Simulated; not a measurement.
**What a change does: single-point calculation on Ru**

System: Ru (Pm-3m, 1 atom in the cell).
Method of the first run: DFT, r2SCAN, plane waves (500 eV) with PAW, scalar-relativistic, no spin polarisation.

The geometry comes from this level: r2SCAN. Text and figures count atoms from 1; the logs count them from 0 in places.

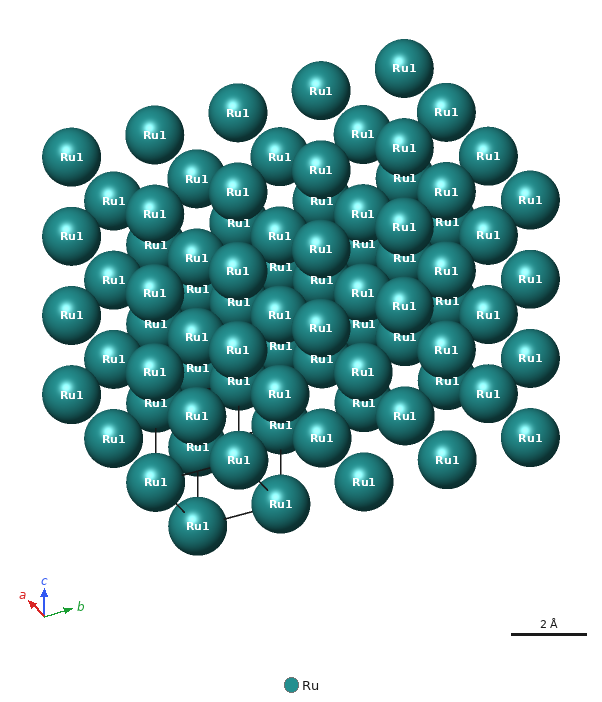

**Figure 1.** The structure (spheres-only view of the cell of the calculation, repeated 3 × 4 × 3, seen at an oblique angle; atoms are numbered from 1 in the order of the input).

Input file, the first run:
```yaml
crystal:
  lattice:
    - [2.491441516, 0.0, 0.0]
    - [0.0, 2.491441516, 0.0]
    - [0.0, 0.0, 2.491441516]
  atoms:
    - { symbol: Ru, position: [0.0, 0.0, 0.0] }
hamiltonian:
  xc: r2scan
  pseudopotentials:
    kind: paw
    paw:
      Ru: "pseudopotentials/Ru.paw"
basis:
  ecutwfc: 500
  fft_grid_basis: typed
kpoints:
  mp_grid: { grid: [7, 7, 7], shift: [0, 0, 0] }
magnetization:
  spin_polarized: false
scf:
  occupations: { method: fermi_dirac, width: 0.1 }
```

Launched with:
```bash
dft run input.yaml --threads 4 --pin off --max-ram 8192MiB --backend cpu --events-out ev --progress --plain --runs-dir out
```

Hardware: 4 threads of Arm Neoverse N1, 98 GiB of memory available, shared host.

Output, shortened to warnings, some set-up lines, iterations and results (the first run):
```
Basis set: ecut = 500 eV, 389 PW (Γ), exchange–correlation on 80×80×80 points (64 copies of the dense FFT grid, shifted against one another)
Symmetry: 48 space group operations
k-points: 20 of 343
Initial density: superposition of atomic densities (neutral atoms: chi_scale 0, normalization atom), corrected by the library's trained network
[...]
SCF iter   1: F=—  HF=-5889.489462 eV  |F-HF|=—  |Δ(HF+E_count)|=         —  Δρ=1.64e-2  dr2=9.31e-3  dr2_τ=3.57e-3  ethr=1.77e-3  ⟨swp⟩=5.1  Hψ=1413  notcnv=0
SCF iter   2: F=—  HF=-5889.499947 eV  |F-HF|=—  |Δ(HF+E_count)|=   1.05e-2  Δρ=9.16e-3  dr2=3.38e-3  dr2_τ=1.48e-4  ethr=5.82e-5  ⟨swp⟩=2.4  Hψ=613  notcnv=0  defer=1
SCF iter   3: F=—  HF=-5889.500992 eV  |F-HF|=—  |Δ(HF+E_count)|=   1.05e-3  Δρ=3.07e-3  dr2=1.38e-3  dr2_τ=1.68e-4  ethr=2.11e-5  ⟨swp⟩=2.2  Hψ=397  notcnv=0  defer=1
SCF iter   4: F=—  HF=-5889.500602 eV  |F-HF|=—  |Δ(HF+E_count)|=   3.90e-4  Δρ=4.47e-4  dr2=2.77e-5  dr2_τ=3.42e-6  ethr=8.61e-6  ⟨swp⟩=2.5  Hψ=361  notcnv=0  defer=1
SCF iter   5: F=—  HF=-5889.500626 eV  |F-HF|=—  |Δ(HF+E_count)|=   2.40e-5  Δρ=1.62e-4  dr2=1.85e-6  dr2_τ=1.10e-7  ethr=1.73e-7  ⟨swp⟩=2.0  Hψ=343  notcnv=0  defer=1
SCF iter   6: F=-5889.500635 eV  HF=-5889.500635 eV  |F-HF|=7.82e-8  |Δ(HF+E_count)|=   9.31e-6  Δρ=2.19e-5  dr2=8.18e-8  dr2_τ=1.65e-8  ethr=6.25e-10  ⟨swp⟩=1.3  Hψ=764  …
SCF 1 converged in 6 iterations: F = -5889.500635 eV  dr2 = 8.18e-8
SCF converged after 6 iterations
Free energy (F): -5889.500635 eV
Harris-Foulkes:  -5889.500635 eV  (|F-HF|=7.82e-8)
Internal energy: -5889.448915 eV  (E = F + TS)
E sigma→0 (E₀):  -5889.474775 eV
Entropy (-TS):   -0.051721 eV (-51.721 meV/atom)
Fermi energy:    20.134463 eV
--- Per-component energies (eV) ---
  E_band       = -117.601508
  E_kinetic    = 516.046576
  E_local      = -1474.487736  (includes V_loc(G=0)·N_el)
  E_nonlocal   = 345.691218
  E_hartree    = 486.206895
  E_xc         = -183.416911
  E_vxc        = -265.613191  (∫ρ·V_xc dr)
  E_paw        = -3480.161153  (= ΣΔE_a)
  E_vpaw       = -230.396158  (= ΣTr[D̂ρ^β])
  E_aug_tail   = 0.000098  (compensation charges beyond the density's cutoff)
  E_vtau       = 18.734231  (kinetic-family band-sum trace: ∫τ·v_τ [+ j·A + Jᵃ·Aᵃ] dr)
  E_ewald      = -2099.016946
  E_core_change = -0.310956  (= ΣΔE_core)
  E_smearing   = -0.051721  (= −TS)
  E_closure    = -0.000000  (closes the sum)
  Σ components = -5889.500635   (vs F -5889.500635, Δ=0.00e0)
```

The second run used a changed input.

The two runs side by side:

```tsv
quantity	the first run	the second run
outcome	converged	converged
free energy per atom (eV)	−5889.5006	−5887.5163
energy per atom, smearing taken to zero (eV)	−5889.4748	−5887.5107
SCF iterations	6	40
irreducible k-points	20	20
plane waves at Γ	389	389
wall time (shared host)	0.72 s	22 s
```

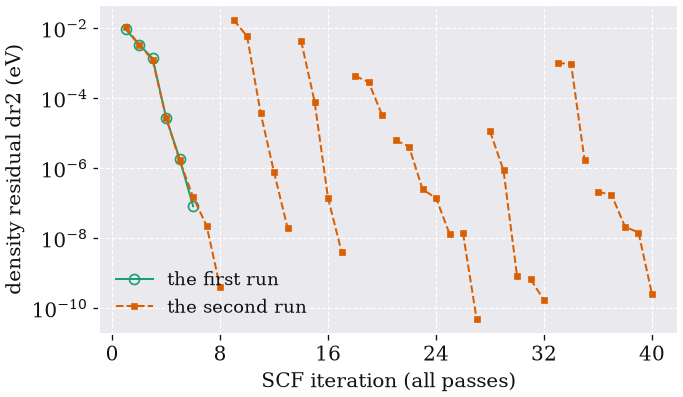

**Figure 2.** Convergence of the two runs: density residual dr2 against the SCF iteration. A break in a curve parts two SCF passes. The first run takes 6 iterations in all, and the second run takes 40.

What was changed in the input?

The change (lines with − go, lines with + come):
```diff
-  xc: r2scan
+  xc: r2scan0
```

The total energies belong to different methods, so their difference says nothing on which is more stable or more accurate. The functional changes from r2SCAN to r2scan0. The SCF takes 40 iterations against 6.

Output, shortened to warnings, some set-up lines, iterations and results (the second run):
```
Basis set: ecut = 500 eV, 389 PW (Γ), exchange–correlation on 80×80×80 points (64 copies of the dense FFT grid, shifted against one another)
Symmetry: 48 space group operations
k-points: 20 of 343
Initial density: superposition of atomic densities (neutral atoms: chi_scale 0, normalization atom), corrected by the library's trained network
[...]
SCF iter   1: F=—  HF=-5889.490786 eV  |F-HF|=—  |Δ(HF+E_count)|=         —  Δρ=1.69e-2  dr2=1.05e-2  dr2_τ=3.76e-3  ethr=1.77e-3  ⟨swp⟩=8.2  Hψ=1003  notcnv=0
SCF iter   2: F=—  HF=-5889.501308 eV  |F-HF|=—  |Δ(HF+E_count)|=   1.05e-2  Δρ=9.30e-3  dr2=3.41e-3  dr2_τ=1.51e-4  ethr=6.56e-5  ⟨swp⟩=2.8  Hψ=489  notcnv=0  defer=1
SCF iter   3: F=—  HF=-5889.502288 eV  |F-HF|=—  |Δ(HF+E_count)|=   9.80e-4  Δρ=3.00e-3  dr2=1.23e-3  dr2_τ=1.38e-4  ethr=2.13e-5  ⟨swp⟩=3.0  Hψ=468  notcnv=0  defer=1
SCF iter   4: F=—  HF=-5889.501968 eV  |F-HF|=—  |Δ(HF+E_count)|=   3.21e-4  Δρ=4.63e-4  dr2=2.73e-5  dr2_τ=4.12e-6  ethr=1.67e-7  ⟨swp⟩=2.4  Hψ=913  notcnv=0
SCF iter   5: F=—  HF=-5889.501994 eV  |F-HF|=—  |Δ(HF+E_count)|=   2.69e-5  Δρ=1.59e-4  dr2=1.68e-6  dr2_τ=7.41e-8  ethr=1.67e-7  ⟨swp⟩=3.0  Hψ=501  notcnv=0
[... 40 lines ...]
SCF iter   2: F=—  HF=-5887.516332 eV  |F-HF|=—  |Δ(HF+E_count)|=   1.49e-9  Δρ=4.64e-6  dr2=1.75e-7  dr2_τ=8.59e-10  ethr=1.05e-11  ⟨swp⟩=2.0  Hψ=941  notcnv=0
SCF iter   3: F=—  HF=-5887.516333 eV  |F-HF|=—  |Δ(HF+E_count)|=   7.61e-7  Δρ=7.27e-6  dr2=2.12e-8  dr2_τ=6.89e-10  ethr=1.04e-11  ⟨swp⟩=4.0  Hψ=636  notcnv=0
SCF iter   4: F=—  HF=-5887.516333 eV  |F-HF|=—  |Δ(HF+E_count)|=   1.96e-9  Δρ=9.81e-7  dr2=1.45e-8  dr2_τ=1.87e-11  ethr=1.04e-11  ⟨swp⟩=3.0  Hψ=570  notcnv=0
SCF iter   5: F=-5887.516333 eV  HF=-5887.516333 eV  |F-HF|=1.73e-10  |Δ(HF+E_count)|=   6.77e-8  Δρ=1.37e-6  dr2=2.53e-10  dr2_τ=2.58e-11  ethr=1.00e-12  ⟨swp⟩=3.4  Hψ=502  …
SCF 10 converged in 5 iterations: F = -5887.516333 eV  dr2 = 2.53e-10
hybrid outer 2: dexx = +1.155e-6 eV, tail = 7.44e-10 eV, Δε = 1.28e-2 eV (about 2.49e-4 eV left of the loop's levels)
exact exchange: an outer loop of this run ended on a state whose frontier levels can be filled otherwise, and a further loop was made from that state with electrons moved between them. It converged no lower than the two loops' stops tell apart, in 8 SCF iterations, so its state is not used
hybrid SCF converged: 5 outer / 19 inner (+8 warm-up), last move |dexx| = 1.98e-10 eV, tail = 1.22e-10 eV
Stability not checked: this state was not tested for a lower state beside it, because the functional holds exact exchange (a hybrid, or Hartree-Fock), whose exchange loop this test does not read (fock_operator; see scf.lower_state_search)
Free energy (F): -5887.516333 eV
Frozen-core exchange: fock
Harris-Foulkes:  -5887.516333 eV  (|F-HF|=9.09e-12)
Internal energy: -5887.505158 eV  (E = F + TS)
E sigma→0 (E₀):  -5887.510745 eV
Entropy (-TS):   -0.011175 eV (-11.175 meV/atom)
Fermi energy:    19.957165 eV
--- Per-component energies (eV) ---
  E_band       = -154.925826
  E_kinetic    = 515.944596
  E_local      = -1469.900801  (includes V_loc(G=0)·N_el)
  E_nonlocal   = 343.450052
  E_hartree    = 483.617836
  E_xc         = -142.156094
  E_vxc        = -202.492968  (∫ρ·V_xc dr)
  E_exx        = -60.950381  (= α·E_x^exact, valence–valence)
  E_paw        = -3457.810710  (= ΣΔE_a)
  E_vpaw       = -200.190548  (= ΣTr[D̂ρ^β])
  E_aug_tail   = 0.000098  (compensation charges beyond the density's cutoff)
  E_vtau       = 12.928896  (kinetic-family band-sum trace: ∫τ·v_τ [+ j·A + Jᵃ·Aᵃ] dr)
  E_ewald      = -2099.016946
  E_core_change = -0.682807  (= ΣΔE_core)
  E_smearing   = -0.011175  (= −TS)
  E_closure    = -0.000000  (closes the sum)
  Σ components = -5887.516333   (vs F -5887.516333, Δ=-9.09e-13)
  guard bands above this table: 1 of the run's 12 bands, where the rule asks 2: the bands that hold charge and the lowest empty level above them stay in the table. The solve was not asked for them (output.publish_guard_bands: true or output.eigenvalues: true publishes all)
```
